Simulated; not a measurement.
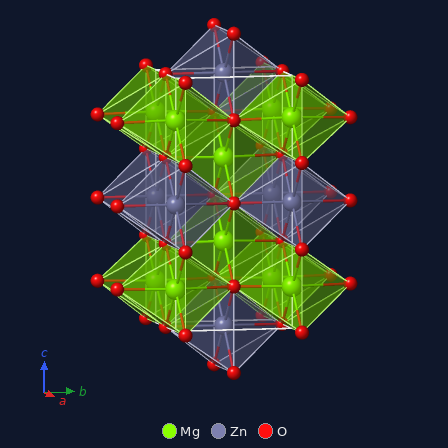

System: Mg₂ZnO₃, space group Immm (No. 71) (cell built by us, not taken from a database). The picture shows the conventional cell.

Starting cell:
```xyz
6
Lattice="-1.5153 2.1380 4.5378 1.5153 -2.1380 4.5378 1.5153 2.1380 -4.5378" Properties=species:S:1:pos:R:3 pbc="T T T"
Mg    0.0000    0.0000    1.5030
Mg    0.0000    0.0000    7.5726
Zn    0.0000    0.0000    4.5378
O     1.5153    0.0000    0.0000
O     0.0000    2.1380    1.5526
O     1.5153    0.0000    2.9852
```

Calculation: optical phonons of an insulator on the approach to the zone centre along x, y and z with the field of polar modes, imaginary frequencies are negative; plane waves with PAW datasets. Level: PBE, no spin polarisation.

wave cutoff 420 eV; k mesh 10×10×10; occupations fixed; pressure 0 GPa.

Predict the polar optical modes, transverse and longitudinal, for each direction of approach to the zone centre.

Along x the polar lines lie at 215.3, 239.3, 337.1, 351.8, 622.8 cm⁻¹; along y the polar lines lie at 145.7, 239.3, 332.5, 346.7, 351.8, 617.0 cm⁻¹; along z the polar lines lie at 145.7, 215.3, 332.5, 337.1, 346.7, 627.4 cm⁻¹ (lines above 2 % of the strongest).

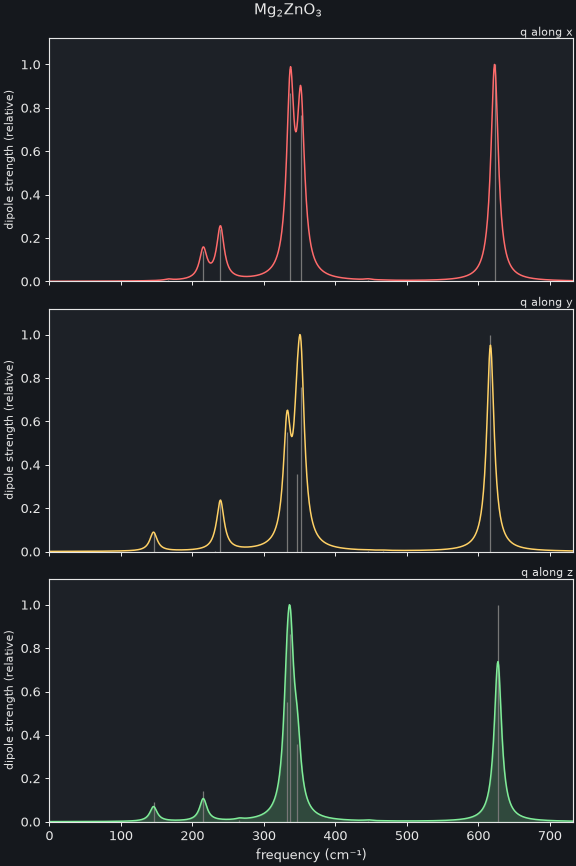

Lines are broadened by Lorentzians of 13 cm⁻¹ full width; each panel is scaled to its strongest line.

Time and hardware: the PBE phonon run behind this took 33 min on one thread of Intel Xeon 6975P-C (Granite Rapids), with a peak memory of 2.3 GiB. The command was `dft run input.yaml --threads 1 --pin off --max-ram 2560MiB --backend cpu --events-out ev --progress --plain --runs-dir out`. The host was shared, so the time is rough. The program was a development build.
